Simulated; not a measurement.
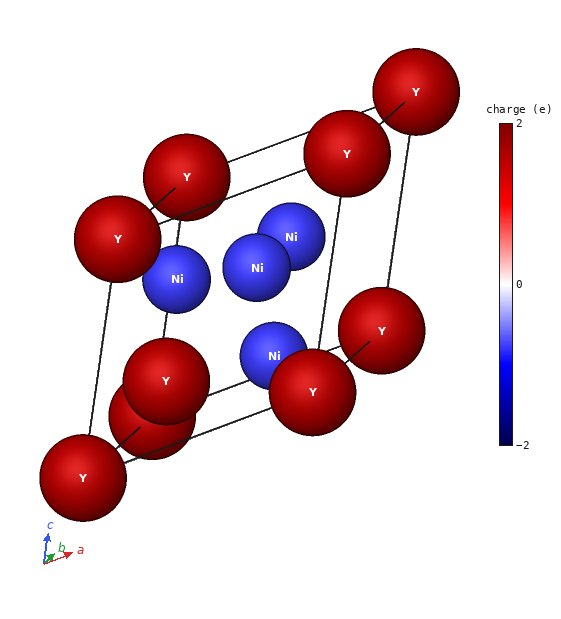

Structure drawing (spheres-only), viewed slightly off an axis. The wireframe shows the simulation cell. The atoms of this YNi2 cell are coloured by their Bader charge.

Calculation details: DFT, PAW plane waves, r2SCAN; a kinetic-energy cutoff of 500 eV, 8×8×8 k-mesh, Fermi-Dirac smearing of 0.1 eV, no spin polarisation (a spin-restricted run, not always the ground state). The pressure of the cell is -11 GPa.

> Summarise the charge transfer.

Most positive: Y; most negative: Ni. Charges: about Y +1.5 e; Ni -0.8 e.

Note that this is a generated cell, made by putting these elements into a known structure type (the compound may or may not exist in this form), and that it hasn't been relaxed. The program was used for an electronic-structure calculation on it.

At this level of theory the cell isn't at rest (stretched, at -11 GPa), so its distances can differ from those at equilibrium, the more so the softer the solid.

Run time: the run behind this (6 atoms in its input) took 35 s of wall time on one thread (processor not recorded). The program was a development build.
